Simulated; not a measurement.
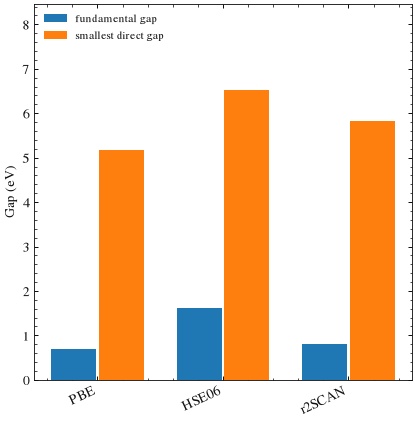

Gaps of BN, space group I4/mmm, 2 atoms in the cell, rocksalt type, uniaxial (z) strain +3.8%, at several levels of theory on one cell (plane waves and PAW; edges over the mesh and the special points).

> How does the gap depend on the level, and does its kind change?

In rising order: PBE 0.69 eV, r2SCAN 0.81 eV and HSE06 1.61 eV. It is indirect at every level.

Time and hardware: 3 timed runs behind this (inputs of 2 atoms) needed 0.45 to 7.8 s of wall time each, on 4 threads (processor not recorded). The program was a development build.
